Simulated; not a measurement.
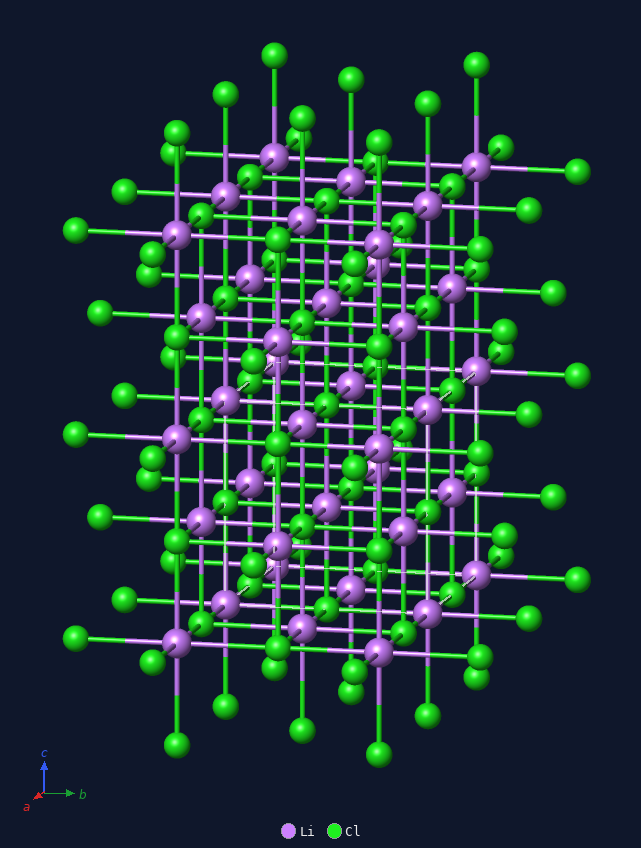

This ball-and-stick model is shown slightly off an axis. Solid lines give the conventional unit cell, repeated here 2×1×2 times. Some atoms of the next cells are drawn as well.

LiCl, space group Fm-3m (No. 225), a = 5.04 Å, b = 5.04 Å, c = 5.04 Å, α = 90.00°, β = 90.00°, γ = 90.00°.

The numbers come from an electronic-structure code, DFT, HSE06, plane waves, PAW, using plane waves up to 420 eV, k-points about 0.36 Å⁻¹ apart, no spin polarisation.

> Metal or not?

An insulator at this level, with a gap of 8.07 eV, indirect, though the smallest direct gap is only 3 meV larger.

> Under what pressure is the structure?

The computed pressure is 1.8 GPa (compressed: it would expand).

The model was built from a structure type filled with these elements by a generator (whether the compound takes this form wasn't checked). The cell was then strained or its atoms displaced on purpose. The program was used for an electronic-structure calculation on it.

Timing: the HSE06 single point behind this (2 atoms in its input) took 15 s of wall time on 2 threads of Arm Neoverse V2, with a peak memory of 0.8 GiB. The host was shared with other jobs. The program was a development build.
